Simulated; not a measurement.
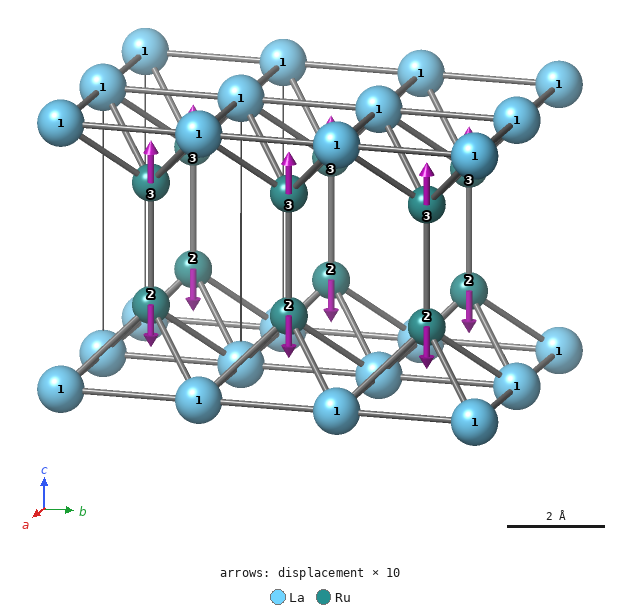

A relaxation of crystalline LaRu₂ (a generated structure, set up in P4/mmm) (coarse preliminary run). The starting structure is drawn; purple arrows show the displacements (the part carried along by the change of the cell is left out), 10 times their true length.

The picture is a ball-and-stick view of the cell of the calculation, repeated 2 × 3 × 1 with one cell outlined, seen slightly off an axis.

Level of theory: DFT PBE, scalar-relativistic, plane waves, PAW. Settings: plane-wave cutoff 420 eV; k-point mesh 6 × 6 × 4; occupations gaussian; smearing width 0.1 eV; no spin polarisation; cell and atoms relaxed; force threshold 0.04 eV/Å; at most 70 steps.

Atoms of which element are displaced furthest, and by how much?

Answer. Ruthenium: up to 0.091 Å, against 0.000 Å for lanthanum.

What did the optimiser do to the structure, and how much energy did it gain?

Answer. The largest moves relative to the cell, 0.091 Å, are those of Ru2 and Ru3. Ru3 goes along +c. La stays in place. The volume changes by +47.1 %, with a = b 2.991 → 4.014 Å (+34.2 %), c 5.714 → 4.667 Å (−18.3 %). Among the contacts that change: La1–La1 2.991 → 4.014 Å, Ru2–Ru3 3.086 → 2.338 Å, La1–Ru2 2.618 → 3.069 Å, Ru2–Ru3 (another image) 2.628 → 2.329 Å. New near contacts form: Ru2–Ru3 (3.09 → 2.34 Å). Bond angles that change, for instance: La1–Ru3–La1 107.8° → 135.2°, La1–Ru3–Ru2 126.1° → 112.4°, La1–Ru3–La1 69.7° → 81.7°. The space group stays P4/mmm (No. 123). Over 13 accepted moves (16 points after the start) the energy falls by 779 meV per atom. The largest force component goes from 1.9 to 0.0094 eV/Å. Pressure: 32.10 GPa at the start and 0.17 GPa at the end. The SCF was repeated 3 times at an unchanged geometry on a basis and grid sized afresh for the cell, which shifted the energy by 52.1 meV per atom at most.

Run time: the PBE cell relaxation behind this (3 atoms in its input) took 45 s of wall time on one thread of Arm Neoverse V2, with a peak memory of 0.37 GiB. Command: `dft run input.yaml --threads 1 --pin off --max-ram 2560MiB --backend cpu --events-out ev --progress --plain --runs-dir out`. The host was shared, and the program was a development build.
